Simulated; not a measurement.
## Density-of-states calculation of LuP

- system: LuP (2 atoms in the cell)
- method: DFT PBE, spin-orbit coupling, plane waves, PAW

The structure was built on a prototype by a generator; it need not be a known phase.

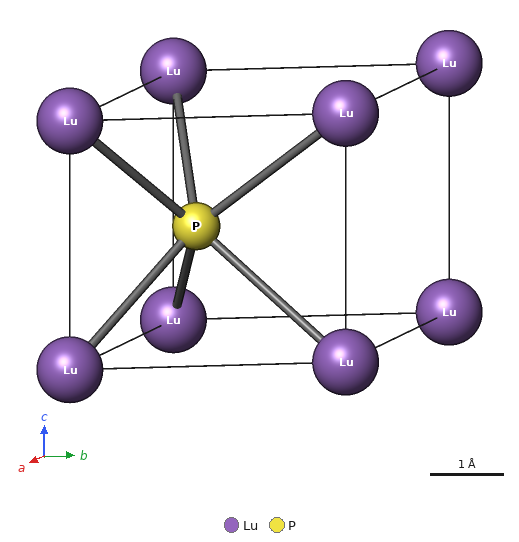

The structure (ball-and-stick view of the cell of the calculation, seen slightly off an axis). An atom can appear more than once, as a periodic image. Near neighbours in the periodic cell (some may lie outside the picture): Lu has 6 P at 2.81 Å; P has 6 Lu at 2.81 Å.

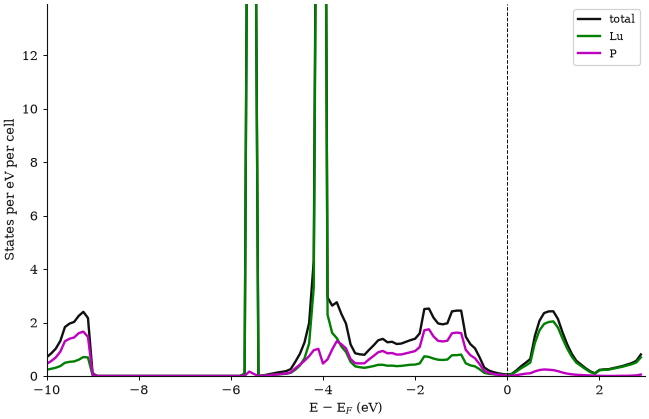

Density of states (projected on Löwdin-orthogonalised atomic shells), with energies from the Fermi level.

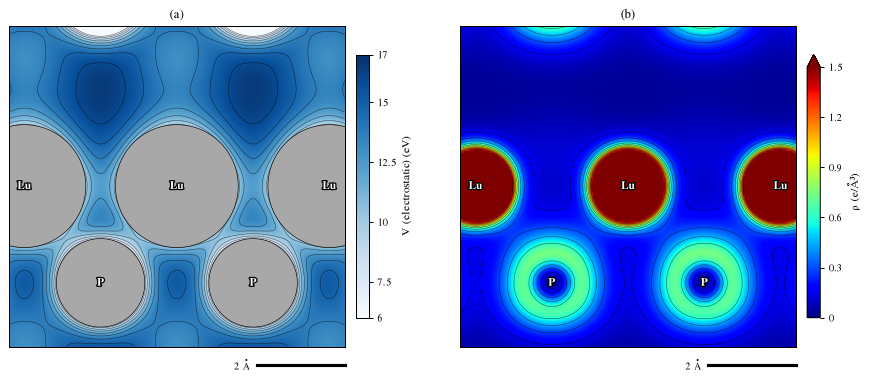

(a) electrostatic potential energy of an electron; (b) valence electron density on the (110) plane of the conventional cell. Grey discs, where drawn, cover atomic cores. Atoms in the plane: Lu and P. Lu–P (2.81 Å): the density is about 0.28 e/Å³ at the midpoint. Away from the nuclei the density in this plane falls to 0.03 e/Å³ at its lowest. Outside the cores the potential energy rises away from the atoms and is highest about 2.2 Å from the nearest atoms; outside the discs it spans about 10 eV, and its zero is arbitrary. The plotted fields are those of the smooth pseudo-waves, so they aren't physical inside the PAW spheres.

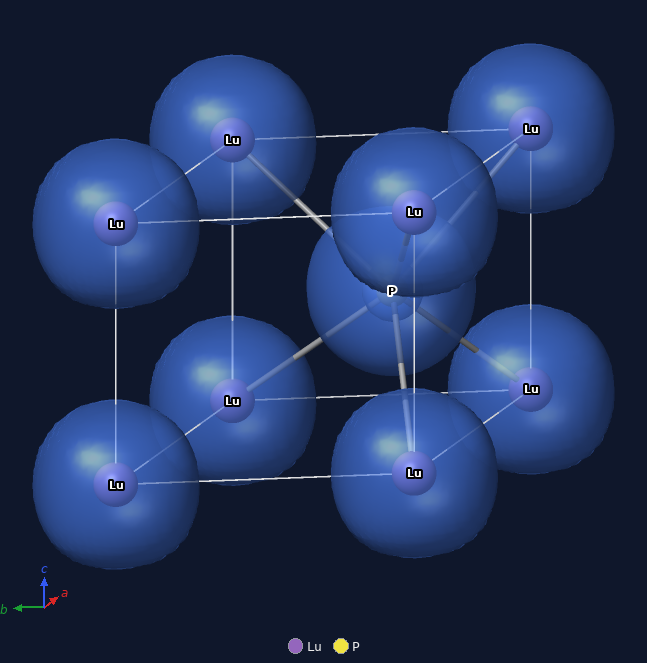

Isosurface of the valence pseudo-density at 0.4 e/Å³ (blue), seen at an oblique angle. Sticks mark near contacts. The outline is the cell set on symmetry axes. At this value the density breaks into separate islands; it holds about 80 % of the electrons treated as valence. It is pinched off along the Lu–P (2.81 Å) contacts. On the grid the lowest density along these lines, outside the cores, is 0.27 e/Å³ (Lu–P, 2.81 Å).

The input that produced these results follows, with the program's output.

## The input
```yaml
crystal:
  lattice:
    - [3.8194102642, 0.0, 0.0]
    - [-1.9097051321, 3.3077063163, 0.0]
    - [0.0, 0.0, 3.4757192223]
  atoms:
    - { symbol: Lu, position: [0.0, 0.0, 0.0] }
    - { symbol: P, position: [0.6666666667, 0.3333333333, 0.5] }
basis:
  ecutwfc: 420
  ecutrho_ratio: 4
kpoints:
  mp_grid: { grid: [10, 10, 10] }
hamiltonian:
  xc: pbe
scf:
  occupations: { method: gaussian, width: 0.05 }
output:
  forces: true
  stress: true
  eigenvalues: true
  populations: true
  hubbard: { sites: [{ species: Lu, l: f }] }
  dos: { projected: true, de: 0.02 }
  write_density: true
  write_potential: true
  elf: true
  volumetric_format: npy
magnetization:
  noncollinear: true
  spin_orbit: true
```

Launch command:
```bash
dft run input.yaml --threads 2 --pin off --max-ram 2662MiB --backend cpu --events-out ev --progress --plain --runs-dir out
```

## What the program printed
```
Lu: projections on atomic orbitals take those of the free atom [Kr 4d10] 4f14 5s2 5p6 5d1 6s2, of charge +0.00 (hamiltonian.pseudopotentials.projection_atoms); the dataset's partial waves leave at most 6.8e-7 of an orbital's norm unspanned inside its sphere
Engine: dft, aarch64-unknown-linux-gnu
Pseudopotentials: kind: paw_fr
Pseudopotential: Lu, paw_fr, valence charge 25, recommended cutoff 420 eV (normal), Lu.paw#standard-fr
Pseudopotential: P, paw_fr, valence charge 5, recommended cutoff 420 eV (normal), P.paw#standard-fr
Functional definition: PBE
  parameter kappa = 0.804
  parameter beta = 0.06672455060314922
  exchange = pbe_x(kappa = kappa, mu = beta*pi^2/3)
  correlation = pbe_c(beta = beta)
non-collinear run that drives no moment, with spin-orbit: no starting moment large enough to seed its density (crystal.atoms[].spin), no starting occupations that ask for one, no magnetisation constraint and no magnetic field, so the semilocal B_xc is pinned to zero
Crystal: 2 atoms, lattice volume = 43.910 Å³
Basis set: ecut = 420 eV, 863 PW (Γ), exchange–correlation on 54×54×48 points (8 copies of the dense FFT grid, shifted against one another)
Bands: 38, of which v1, the nominal top of the filled ones, is band 30 counted from 1 (29 counted from 0)
Symmetry: 12 space group operations + 12 with time reversal
Magnetic group: BNS 187.210 (UNI 1440), of the structure as read, at distance tolerance 3.5e-5 Å
k-points: 84 of 1000 (time reversal used)
Projection manifold: j_resolved (fully-relativistic pseudo-atomic orbitals)
Non-local potential: Lu, projectors of the file, l = 0: 3, l = 1: 4, l = 2: 4, l = 3: 6
Non-local potential: P, projectors of the file, l = 0: 2, l = 1: 4, l = 2: 4
PAW form: soft (Blöchl's): semilocal exchange-correlation on the pseudo side does not see the compensation charge
PAW one-centre angular grid: Lu, 590 points (default); XC on 64 Gauss nodes
PAW one-centre angular grid: P, 110 points (default); XC on 64 Gauss nodes
Initial density: superposition of atomic densities (chi_scale 0.1, normalization cell, long waves kept (reshape's long-wave potential 0.00 eV rms))
Initial wavefunctions: pseudopotential atomic-orbital guess
Functional: x = pbe(κ = 0.804, μ = 0.2195149727645171), c = pbe(β = 0.06672455060314922)
SCF iter   1: F=—  HF=-15507.882414 eV  |F-HF|=—  |Δ(HF+E_count)|=         —  Δρ=3.30e-2  dr2=7.03e-1  dr2_m=0.00e0 (ungated)  ethr=3.10e-3  |M|=0.00e0 ∫|m|=0.00e0 μB  |m|>n=0.0e0 m-floor=0.0e0 τ_xc=0.0e0  β_m=0.30  ⟨swp⟩=6.9  Hψ=18208  notcnv=0  defer=15
preconditioner: auto → none  [insulator: Δε(μ)=0.093 eV  Ē_g=11.186 eV  σ=0.050 eV  W_gap=0.58  n_scr=8 (ndim 8)  ℏωp=28.6 eV  f_vac=0.000  D(μ)=0.19/eV (n_scr^D=0)  ε∞_Penn≈7.5]
SCF iter   2: F=—  HF=-15507.738687 eV  |F-HF|=—  |Δ(HF+E_count)|=   1.44e-1  Δρ=2.01e-2  dr2=1.77e-1  dr2_m=0.00e0 (ungated)  ethr=2.34e-3  |M|=0.00e0 ∫|m|=0.00e0 μB  |m|>n=0.0e0 m-floor=0.0e0 τ_xc=0.0e0  β_m=0.43  ⟨swp⟩=2.8  Hψ=5259  notcnv=0  defer=224
SCF iter   3: F=—  HF=-15507.709900 eV  |F-HF|=—  |Δ(HF+E_count)|=   2.88e-2  Δρ=7.37e-3  dr2=1.85e-2  dr2_m=0.00e0 (ungated)  ethr=5.89e-4  |M|=0.00e0 ∫|m|=0.00e0 μB  |m|>n=0.0e0 m-floor=0.0e0 τ_xc=0.0e0  β_m=0.49  ⟨swp⟩=3.3  Hψ=5774  notcnv=0  defer=224
SCF iter   4: F=—  HF=-15507.710323 eV  |F-HF|=—  |Δ(HF+E_count)|=   4.22e-4  Δρ=1.72e-3  dr2=8.49e-4  dr2_m=0.00e0 (ungated)  ethr=6.16e-5  |M|=0.00e0 ∫|m|=0.00e0 μB  |m|>n=0.0e0 m-floor=0.0e0 τ_xc=0.0e0  β_m=0.47  ⟨swp⟩=3.0  Hψ=6051  notcnv=0  defer=226
SCF iter   5: F=—  HF=-15507.710102 eV  |F-HF|=—  |Δ(HF+E_count)|=   2.21e-4  Δρ=9.85e-4  dr2=2.68e-4  dr2_m=0.00e0 (ungated)  ethr=2.83e-6  |M|=0.00e0 ∫|m|=0.00e0 μB  |m|>n=0.0e0 m-floor=0.0e0 τ_xc=0.0e0  β_m=0.52  ⟨swp⟩=3.2  Hψ=8123  notcnv=0  defer=224
SCF iter   6: F=—  HF=-15507.710105 eV  |F-HF|=—  |Δ(HF+E_count)|=   3.30e-6  Δρ=2.11e-4  dr2=1.08e-5  dr2_m=0.00e0 (ungated)  ethr=8.94e-7  |M|=0.00e0 ∫|m|=0.00e0 μB  |m|>n=0.0e0 m-floor=0.0e0 τ_xc=0.0e0  β_m=0.60  ⟨swp⟩=2.3  Hψ=5472  notcnv=0  defer=224
SCF iter   7: F=—  HF=-15507.710110 eV  |F-HF|=—  |Δ(HF+E_count)|=   4.83e-6  Δρ=3.85e-5  dr2=3.35e-7  dr2_m=0.00e0 (ungated)  ethr=3.60e-8  |M|=0.00e0 ∫|m|=0.00e0 μB  |m|>n=0.0e0 m-floor=0.0e0 τ_xc=0.0e0  β_m=0.74  ⟨swp⟩=2.5  Hψ=5625  notcnv=0  defer=224
SCF iter   8: F=-15507.710110 eV  HF=-15507.710110 eV  |F-HF|=3.78e-8  |Δ(HF+E_count)|=   2.45e-7  Δρ=1.19e-5  dr2=4.35e-8  dr2_m=0.00e0 (ungated)  ethr=3.33e-10  |M|=0.00e0 ∫|m|=0.00e0 μB  |m|>n=0.0e0 m-floor=0.0e0 τ_xc=0.0e0  ⟨swp⟩=19.7  Hψ=38318  notcnv=0
SCF 1 converged in 8 iterations: F = -15507.710110 eV  dr2 = 4.35e-8
  Residual-converged pass: ⟨swp⟩=1.1  Hψ=3533  notcnv=0  max |occ|·‖R‖ = 7.0e-9 eV (tolerance 1.0e-8 eV)  dr2=4.35e-8  dr2_m=0.00e0 (ungated)  dr2_onsite=1.80e-8  max |Δocc| = 9.8e-11
  greatest PAW one-centre occupation: 0.998 electrons in one spin orbital (limit 2), on the Lu atom at site 0 (counted from 0), in its partial waves of l = 0
SCF converged after 8 iterations
Magnetization: |M| = 0.0000 μB,  M = (+0.0000, +0.0000, +0.0000) μB
Absolute magnetization: 0.0000 μB (∫|m|)
  site 0: m = (+0.0000, +0.0000, +0.0000) μB, |m| = 0.0000 μB  (R = 1.16 Å)
  site 1: m = (+0.0000, +0.0000, +0.0000) μB, |m| = 0.0000 μB  (R = 1.16 Å)
Free energy (F): -15507.710110 eV
Harris-Foulkes:  -15507.710110 eV  (|F-HF|=3.78e-8)
Internal energy: -15507.709879 eV  (E = F + TS)
E sigma→0 (E₀):  -15507.709995 eV
Entropy (-TS):   -0.000231 eV (-0.116 meV/atom)
Fermi energy:    12.191810 eV
--- Per-component energies (eV) ---
  E_band       = -7.959275
  E_kinetic    = 490.797352
  E_local      = -7301.069191  (includes V_loc(G=0)·N_el)
  E_nonlocal   = 608.624263
  E_hartree    = 3084.483395
  E_xc         = -281.006713
  E_vxc        = -320.884456  (∫ρ·V_xc dr)
  E_paw        = -7960.229899  (= ΣΔE_a)
  E_vpaw       = 345.585270  (= ΣTr[D̂ρ^β])
  E_aug_tail   = 0.000034  (compensation charges beyond the density's cutoff)
  E_ewald      = -4149.309120
  E_smearing   = -0.000231  (= −TS)
  E_closure    = -0.000000  (closes the sum)
  Σ components = -15507.710110   (vs F -15507.710110, Δ=0.00e0)
--- Forces (eV/Å), atoms counted from 1 ---
  atom   1  Lu     0.00000000     0.00000000     0.00000000
  atom   2  P      0.00000000     0.00000000     0.00000000
  max |Σ_I F_I| component: 1.39e-17 eV/Å
--- Stress (GPa, compression-positive) ---
       -0.278168       0.000000       0.000000
        0.000000      -0.278168       0.000000
        0.000000       0.000000      -0.290711
  P = ⅓ Tr σ = -0.2823 GPa (-2.823 kbar)
--- Band table (eV; the first three rows and the last of 84) ---
  k-point 0: bands = ["-43.7476", "-43.7476", "-19.4196", "-19.4196", "-12.6087", "-12.6087", "-12.4727", "-12.4727", "1.0625", "1.0625", "6.6083", "6.6083", "6.6421", "6.6421", "6.6447", "6.6447", "8.1162", "8.1162", "8.1499", "8.1499", "8.1511", "8.1511", "8.1608", "8.1608", "10.9030", "10.9030", "10.9168", "10.9168", "11.9603", "11.9603", "12.6515", "12.6515", "15.1632", "15.1632", "16.7047", "16.7047", "16.8510", "16.8510"]
  k-point 1: bands = ["-43.7467", "-43.7467", "-19.4234", "-19.4234", "-12.6054", "-12.6054", "-12.4957", "-12.4957", "1.1898", "1.1898", "6.6074", "6.6074", "6.6359", "6.6450", "6.6450", "6.6450", "8.1139", "8.1139", "8.1439", "8.1447", "8.1447", "8.1588", "8.1588", "8.1621", "10.9591", "10.9591", "10.9715", "10.9866", "11.0574", "11.0574", "13.2857", "13.2857", "15.5207", "15.5207", "15.7182", "15.7483", "15.7483", "15.9572"]
  k-point 2: bands = ["-43.7443", "-43.7443", "-19.4336", "-19.4336", "-12.5965", "-12.5965", "-12.5550", "-12.5550", "1.5520", "1.5520", "6.6040", "6.6040", "6.6290", "6.6438", "6.6464", "6.6464", "8.0988", "8.0988", "8.1377", "8.1377", "8.1440", "8.1513", "8.1513", "8.1736", "9.6441", "9.6441", "11.1688", "11.1958", "11.1958", "11.2041", "14.2116", "14.2116", "14.7264", "14.8347", "14.8347", "14.9688", "16.2339", "16.2339"]
  k-point 83: bands = ["-43.7329", "-43.7329", "-19.4925", "-19.4887", "-12.7208", "-12.7135", "-12.6952", "-12.6895", "3.1625", "3.1639", "6.6020", "6.6143", "6.6474", "6.6598", "6.6612", "6.6856", "8.1103", "8.1199", "8.1446", "8.1671", "8.1760", "8.1771", "8.1862", "8.1983", "8.5591", "8.6411", "8.6438", "8.8173", "10.5601", "10.5825", "13.3334", "13.4856", "15.4582", "15.4847", "17.3352", "17.5034", "18.0029", "18.1446"]
--- Löwdin populations: 2 sites ---
  site symbol       q [e]
     0     Lu     24.5498
     1      P      5.3877
  spilling = 0.002082 (of n_electrons = 30.000000)
--- Occupation matrices: 1 shell (Löwdin-built; ε = 2.00e-2, provisional) ---
  Lu0 f_4F: site group D3h (-6m2)
  Lu0 f_4F spinor Tr n = 13.9894  λ = 0.999 0.999 0.999 0.999 0.999 0.999 0.999 0.999 0.999 0.999 0.999 0.999 1.000 1.000  [14× z3 0.14 E1/2(0.43)]
  Tr n, λ and their labels are of the run-group-symmetrised matrices; stabiliser: 24 of 24 elements of G0×{1,Θ} (closed), max defect 3.4e-15 at τ = 4.2e-3
```

## File populations.tsv
```
# site	symbol	l	j	q
# orbitals = lowdin
# n_electrons = 30.000000
# spilling = 0.002082
# projection_atom_Lu: [Kr 4d10] 4f14 5s2 5p6 5d1 6s2
0	Lu	0_5S	0.5	1.984121
0	Lu	0_6S	0.5	0.497107
0	Lu	1_5P	0.5	1.996636
0	Lu	1_5P	1.5	3.988976
0	Lu	2_5D	1.5	0.844756
0	Lu	2_5D	2.5	1.248852
0	Lu	3_4F	2.5	5.996691
0	Lu	3_4F	3.5	7.992704
1	P	0_3S	0.5	1.422415
1	P	1_3P	0.5	1.331395
1	P	1_3P	1.5	2.633899
```

## Key numbers

| quantity | value |
| --- | --- |
| outcome | converged |
| space group (tolerance 0.01 Å) | P-6m2 (187) |
| electrons treated | 30 |
| free energy | −15507.7101 eV |
| Fermi energy | 12.192 eV |
| gap on the k-point mesh | none (metallic) |
| net moment of the cell | 0.00 μB |
| integrated absolute moment | 0.00 μB |
| pressure | −0.28 GPa |
| largest force (length of the vector) | under 0.001 eV/Å |
| hardware | 2 threads of Arm Neoverse V2, 24 GiB of memory available, shared host |
| wall time | 25 s (CPU time 49 s) |
| peak memory | 0.6 GiB |
